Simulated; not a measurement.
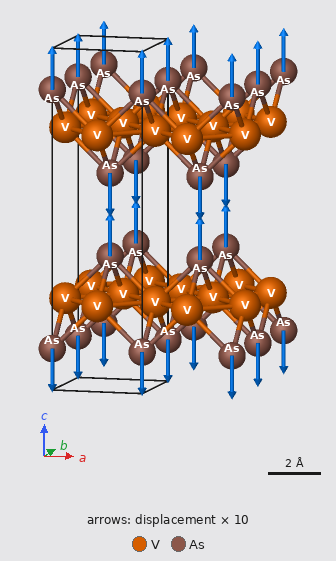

This is a relaxation of solid VAs (a generated structure, set up in I4/mmm) (coarse preliminary run). The starting structure is drawn; blue arrows show the displacements (the part carried along by the change of the cell is left out), 10 times their true length.

A ball-and-stick model of the conventional cell (2 times the calculation's cell), repeated 2 × 2 × 1 with one cell outlined, seen slightly off an axis. Lengths and directions refer to the drawn axes.

Method: DFT PBE+D3(BJ), scalar-relativistic, plane waves, PAW.

The input:
```yaml
crystal:
  lattice:
    - [-1.80786842, 1.80786842, 6.67610148]
    - [1.80786842, -1.80786842, 6.67610148]
    - [1.80786842, 1.80786842, -6.67610148]
  atoms:
    - { symbol: V, position: [0.25, 0.75, 0.5], spin: 2.0 }
    - { symbol: V, position: [0.75, 0.25, 0.5], spin: 2.0 }
    - { symbol: As, position: [0.12132829, 0.12132829, 0.0] }
    - { symbol: As, position: [0.87867171, 0.87867171, 0.0] }
basis:
  ecutwfc: 420
kpoints:
  mp_grid: { grid: [6, 6, 6] }
hamiltonian:
  xc: pbe
  dispersion: d3bj
scf:
  occupations: { method: gaussian, width: 0.1 }
  lower_state_search: "off"
output:
  forces: true
  stress: true
  eigenvalues: true
  populations: true
magnetization:
  spin_polarized: true
relax:
  adjacent_minimum: "off"
  f_tol: 0.04
  max_steps: 70
  cell: { stress_tol: 0.4 }
```

Launched with:
```bash
dft run input.yaml --threads 1 --pin off --max-ram 2560MiB --backend cpu --events-out ev --progress --plain --runs-dir out
```

### Atoms of which element are displaced furthest, and by how much?

Arsenic: up to 0.17 Å, against 0.00 Å for vanadium.

### What happened in the run?

The energy falls by 194 meV per atom in 6 accepted moves (7 points after the start). The largest force component goes from 0.44 to 0.029 eV/Å. The pressure goes from −1.62 to 0.04 GPa. At 1 point the geometry stayed and the basis and grid were re-selected for the new cell (energy shift of 0.5 meV per atom at most each time). The largest moves relative to the cell, 0.17 Å, are those of As3 and As4. As4 goes along +c. V stays in place. The volume changes by −11.8 %, with a = b 3.616 → 3.681 Å (+1.8 %), c 13.352 → 11.356 Å (−15.0 %). Among the contacts that change: As3–As4 3.240 → 2.413 Å, V1–V2 2.557 → 2.603 Å, V1–As3 2.494 → 2.460 Å. New near contacts form, among them: As3–As4 (3.24 → 2.41 Å). Bond angles that change, for instance: V1–As4–V1 92.9° → 96.9°, V1–As4–V2 61.7° → 63.9°. The space group stays I4/mmm (No. 139). The program noted that the starting moments weren't kept. The run may lie on a higher electronic state than the lowest, so the end point isn't shown to be the ground-state structure. Cost: 5.1 min on 1 thread of Intel(R) Xeon(R) Processor @ 2.50GHz (Skylake/Cascade Lake), on a shared host, peak memory 0.5 GiB.
